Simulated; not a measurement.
System: LaSb (space group Fm-3m).

Calculation: plane-wave density functional theory, PAW datasets, Gaussian smearing 0.05 eV: equation of state, the given cell scaled in volume with shape and atoms relaxed at each volume (as far as symmetry leaves them free); third-order Birch-Murnaghan fit. All runs: no spin polarisation.

PAW set soft_2; k mesh 10×10×10; symmetry use detected.

Settings that differ: r2SCAN: wave cutoff 500 eV; PBE: wave cutoff 420 eV; V(given) differs: r2SCAN 35.30 Å³/atom, PBE 35.11 Å³/atom.

What does the calculation give for the energy above the given cell against V/V(given), with one curve for each functional? The cases: r2SCAN; PBE.

The fitted equilibrium volumes, smallest first, are PBE 35.11, r2SCAN 35.34 Å³/atom. The fitted bulk moduli, smallest first, are PBE 52.0, r2SCAN 55.4 GPa.

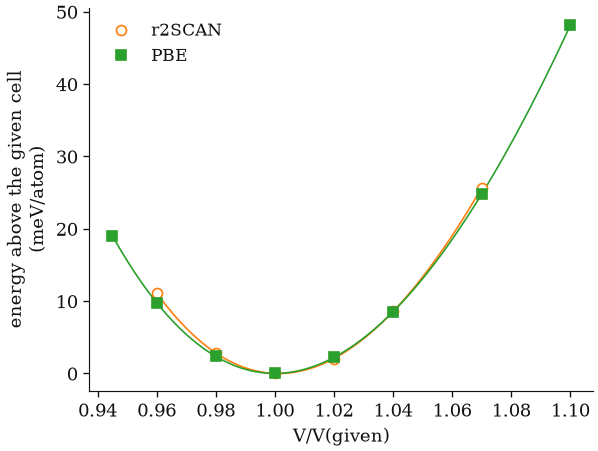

Timing: 14 of the runs behind this (inputs of 2 atoms) took 2.9 to 20 s of wall time each (median 4.4 s), on 2 threads of Arm Neoverse N1 or Intel Xeon Platinum 8488C (Sapphire Rapids). The hosts were shared, and the program was a development build.
